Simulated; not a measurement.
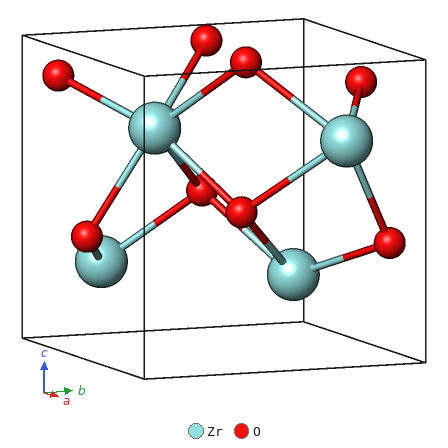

System: ZrO₂, space group Pca2_1 (No. 29) (cell built by us, not taken from a database). The picture shows the cell.

Structure:
```
CELL_PARAMETERS angstrom
5.25670 0.00000 0.00000
0.00000 5.05010 0.00000
0.00000 0.00000 5.07050
ATOMIC_POSITIONS crystal
Zr 0.03136 0.26722 0.24235
Zr 0.46864 0.26722 0.74235
Zr 0.53136 0.73278 0.24235
Zr 0.96864 0.73278 0.74235
O 0.36716 0.07004 0.38100
O 0.13284 0.07004 0.88100
O 0.73205 0.46182 0.48965
O 0.76795 0.46182 0.98965
O 0.26795 0.53818 0.98965
O 0.23205 0.53818 0.48965
O 0.86716 0.92996 0.38100
O 0.63284 0.92996 0.88100
```

Method: Born effective charges by linear response at the zone centre, in units of the proton charge, Cartesian axes of the given cell; DFT, PBEsol, plane waves, PAW. Level: PBEsol, no spin polarisation.

periodic directions 3; potentials PAW; wave cutoff 420 eV; k mesh 4×4×4.

Predict the mean Born effective charge of each atom. The cases: Zr 1; Zr 2; Zr 3; Zr 4; O 1; O 2; O 3; O 4; O 5; O 6; O 7; O 8.

Zr 1, Zr 2, Zr 3 and Zr 4 share the largest size, 5.40 e, and the charges add up to 0.00 e. Zr 1, Zr 2, Zr 3 and Zr 4 are equally anisotropic; for Zr 1: its diagonal components run from 5.18 to 5.71 e.

| atom | mean Born effective charge (e) | Born charge xx (e) | Born charge zz (e) |
| --- | --- | --- | --- |
| Zr 1 | 5.40 | 5.312 | 5.177 |
| Zr 2 | 5.40 | 5.312 | 5.177 |
| Zr 3 | 5.40 | 5.312 | 5.177 |
| Zr 4 | 5.40 | 5.312 | 5.177 |
| O 1 | −2.75 | −2.573 | −2.584 |
| O 2 | −2.75 | −2.573 | −2.584 |
| O 3 | −2.65 | −2.739 | −2.593 |
| O 4 | −2.65 | −2.739 | −2.593 |
| O 5 | −2.65 | −2.739 | −2.593 |
| O 6 | −2.65 | −2.739 | −2.593 |
| O 7 | −2.75 | −2.573 | −2.584 |
| O 8 | −2.75 | −2.573 | −2.584 |

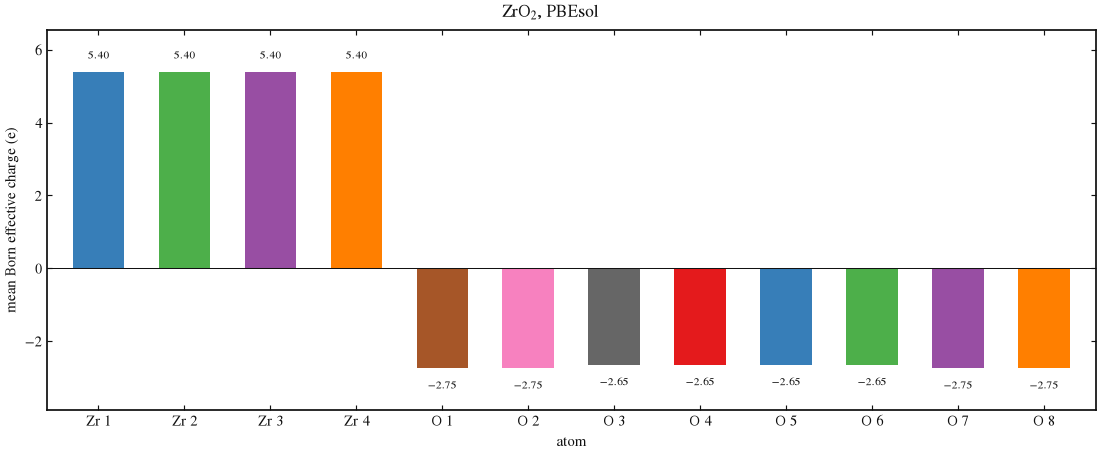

Keep in mind: empty bands loosely converged; reference bands not vouched for.

Cost: the PBEsol phonon run behind this took 65 s (wall time) on one NVIDIA H100 GPU, with 2 threads of AMD EPYC 7R13 (Zen 3). The host was shared, so the time is rough. The program was a development build.
